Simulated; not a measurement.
```
Eu Ga
1.0
     4.41739    0.00000    0.00000
    -2.20870    3.82558    0.00000
     0.00000    0.00000    3.80876
Eu Ga
1 2
Direct
  0.00000 0.00000 0.00000
  0.33333 0.66667 0.50000
  0.66667 0.33333 0.50000
```

Space group P6/mmm; a generated structure, not necessarily the stable one; built by placing these elements on a known structure type; no Hubbard U on the f states and no spin–orbit coupling; spin-polarised.

The calculation used DFT PBEsol, scalar-relativistic, plane waves, PAW.

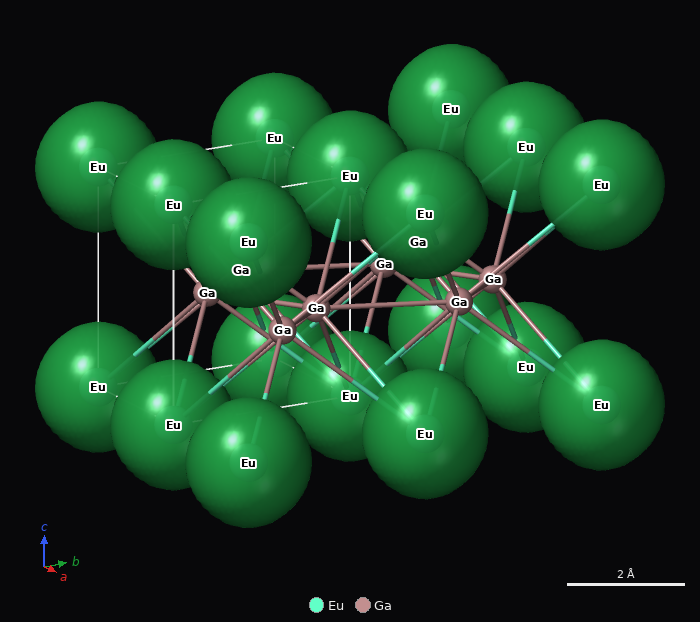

EuGa2. Isosurface of the magnetisation density (up minus down) at +0.08 e/Å³ (green), seen slightly off an axis. Sticks mark near contacts.

In a PAW calculation such maps are meaningful between the atoms, not at the nuclei.

Question: Which atoms carry the moments, and with what signs?

Answer: The largest spin moments sit on Eu: +6.7 μB in one cell of 3 atoms: parallel main moments, as the calculation's own cell holds one site of this kind. The cell of the calculation (3 atoms) carries 7.1 μB of net spin moment.

Time and hardware: the PBEsol cell relaxation behind this (3 atoms in its input) needed 42 s (wall time) on 8 threads of Arm Neoverse V1, with a peak memory of 0.63 GiB. The host was shared with other jobs. The program was a development build.
